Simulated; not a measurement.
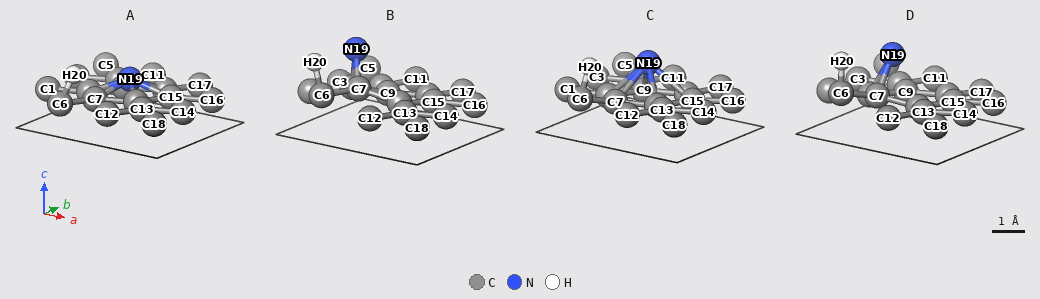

4 geometries from one relaxation of a slab of composition HC18N, in shuffled order. A ball-and-stick model of the cell of the calculation, outlined in the plane, without the vacuum (origin shifted), seen slightly off an axis.

It is NH on graphene monolayer, set down by a guess. The run was meant to prepare an end point of a later path (dissociation) calculation, from a guessed geometry; whether the relaxed structure still is that end point isn't judged here.

All numbers below come from DFT PBEsol, scalar-relativistic, plane waves, PAW. Set-up: plane-wave cutoff 420 eV; k-point mesh 2 × 2 × 1; occupations fermi dirac; smearing width 0.02 eV; no spin polarisation; atoms relaxed in a fixed cell; force threshold 0.03 eV/Å; at most 60 steps.

Order the frames from highest to lowest energy.

Answer. A, C, D, B. They are steps 0, 3, 6, 14, at +16.049 eV per cell of the calculation, +4.965 eV per cell of the calculation, +1.402 eV per cell of the calculation relative to the last. The atom that moves furthest relative to the structure's centre is the N atom (1.46 Å at 48° to the normal (+c side)). By element the largest moves are N 1.46 Å, H 0.73 Å, C 0.36 Å. The lattice vectors keep their values. Among the contacts that change: C–N 1.509 → 3.016 Å, C–N 1.509 → 2.978 Å, C–N 1.509 → 2.491 Å, C–N 1.509 → 2.421 Å. Near contacts open: C–N (1.51 → 2.98 Å), C–N (1.51 → 3.02 Å). Bond angles that change, for instance: C–C–N 61.9° → 118.1°, C–C–N 61.9° → 112.2°, C–C–N 160.6° → 110.6°. After 13 accepted moves (14 points after the start) the energy has fallen by 16.049 eV per cell of the calculation. The largest force component goes from 19 to 0.015 eV/Å. The line search rejected the trial step at point 11 of the run, counted from 0.

Limits of the set-up: the periodic images lie only 7.4 Å apart, so the values are limited by the cell's size.

Time and hardware: a run of the PBEsol relaxation behind this (20 atoms in its input) took 2.5 min of wall time on one thread of Arm Neoverse V1. Command: `dft run input.yaml --threads 1 --pin off --max-ram 3072MiB --backend cpu --events-out ev --progress --plain --runs-dir out`. The host was shared with other jobs. The program was a development build.
